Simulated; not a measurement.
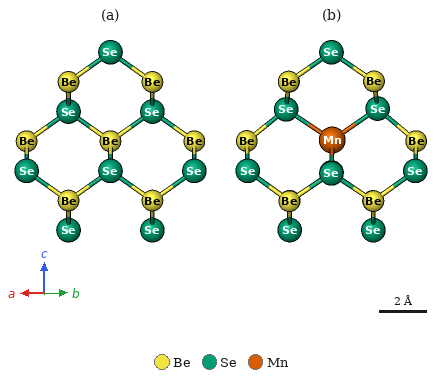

Left: perfect BeSe. Right: the same region with one point defect, after relaxing the atoms in a supercell of 64 sites. The picture is a ball-and-stick view of the atoms within 4.6 Å of one point, in a slice 4.2 Å thick across the line of sight, seen along [110].

The calculation used an electronic-structure code, DFT, PBEsol, PAW, plane waves. (plane-wave cutoff 420 eV; k-point mesh 1 × 1 × 1; mesh shifted by (0.25, 0.25, 0.25); collinear spin) Fermi-Dirac smearing of 0.01 eV. A uniform background neutralises the charged cell. The axes drawn are those of the host's conventional cell.

What kind of defect was made?

Answer. A beryllium atom is replaced by manganese.

The charge state of the cell is −1.

How does the lattice respond?

Answer. In the host the Be atom has 4 Se at 2.22 Å; the Mn atom ends with 4 Se at 2.39 to 2.41 Å. Of the host's atoms, a selenium atom moves furthest from its site, by 0.22 Å. The Mn atom itself moves about 0.07 Å from where it was put, the exact value depending on how a shift of the host is counted. The cell's net moment is 4.00 μB.

Limits of the set-up: the cell is charged, on a uniform background, and energies carry no finite-size correction.

Time and hardware: the PBEsol relaxation behind this (64 atoms in its input) took 12 s of wall time on one NVIDIA GB200 GPU, with 8 threads of Arm Neoverse V2. Command: `dft run in.yaml --threads 8 --pin off --max-ram 118750MiB --runs-dir r --events-out ev --progress --plain --backend cuda --devices 0, --max-vram 170GiB`. The machine was shared, so the time is rough. The program was a development build.
